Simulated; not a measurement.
## Electronic structure of Co2Si in real space

```xyz
6
Lattice="4.6026 0.0000 0.0000 0.0000 8.0224 0.0000 0.0000 0.0000 2.4232" Properties=species:S:1:pos:R:3 pbc="T T T"
Co    1.1507    2.0056    1.2116
Co    3.4520    6.0168    1.2116
Co    1.1507    6.0168    1.2116
Co    3.4520    2.0056    1.2116
Si    0.0000    4.0112    1.2116
Si    2.3013    0.0000    1.2116
```

Space group Cmmm; a structure generated by program, which may or may not match a known phase; spin-polarised.

The calculation used DFT PBE, scalar-relativistic, plane waves, PAW.

In a PAW calculation such maps are meaningful between the atoms, not at the nuclei.

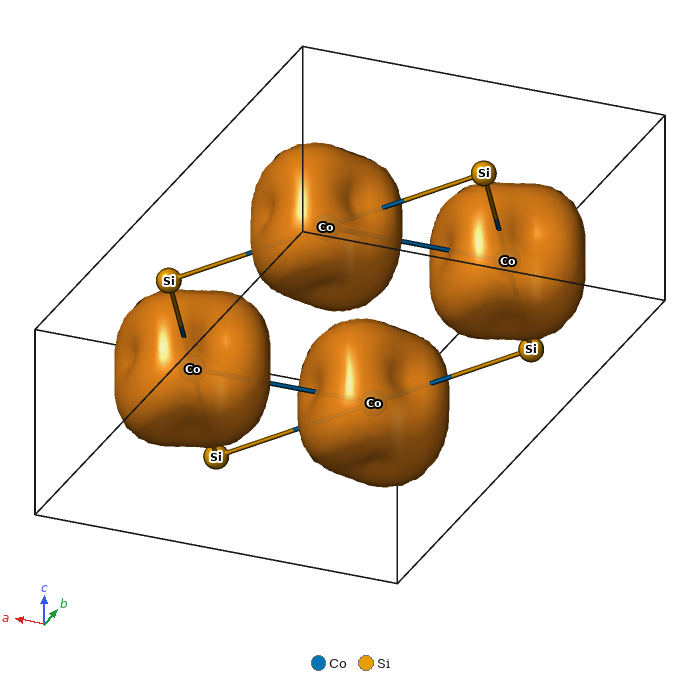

Figure 1. Isosurface of the magnetisation density (up minus down) at +0.04 e/Å³ (orange), seen at an oblique angle. Sticks mark near contacts.

**Where is the spin, and how is it ordered?**

The largest spin moments sit on Co: +1.3 μB (×4) in one cell of 6 atoms: parallel main moments (a ferromagnetic arrangement) in this solution. The cell of the calculation (3 atoms) carries 2.5 μB of net spin moment.

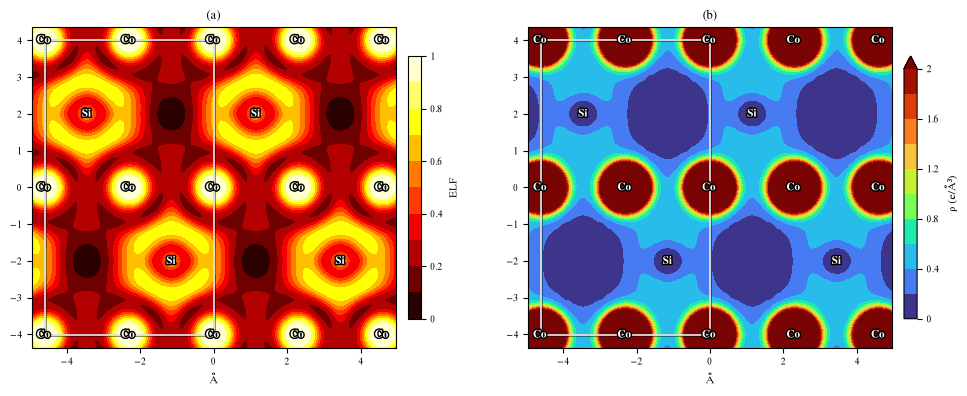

Figure 2. (a) ELF; (b) valence pseudo-density on the (001) plane of the conventional cell.

**What do the fields say about this system?**

The plane passes through Co and Si nuclei. Co–Co (2.30 Å): ρ at the midpoint is about 0.46 e/Å³; the ELF is about 0.25 at the midpoint (no shared electron pair shows on this line). Co–Si (2.31 Å): ρ is about 0.47 e/Å³ halfway; the ELF peaks at about 0.75 in the valence shell of Si, 0.9 Å from its nucleus, and is about 0.50 at the midpoint. Between the atoms the lowest density in this plane is 0.02 e/Å³. The features right at Co lie inside the PAW spheres, where the map follows smoothed inner orbitals and isn't to be read closely.

**Does the calculation make it a metal, or give it a gap?**

It is gapless in this calculation (a metal or semimetal).

The PBE cell relaxation behind this (3 atoms in its input) took 7.1 min of wall time on one thread of Arm Neoverse V1, with a peak memory of 0.93 GiB. Launch command: `dft run input.yaml --threads 1 --pin off --max-ram 2560MiB --backend cpu --events-out ev --progress --plain --runs-dir out`. The host was shared, so the time is rough. The program was a development build.
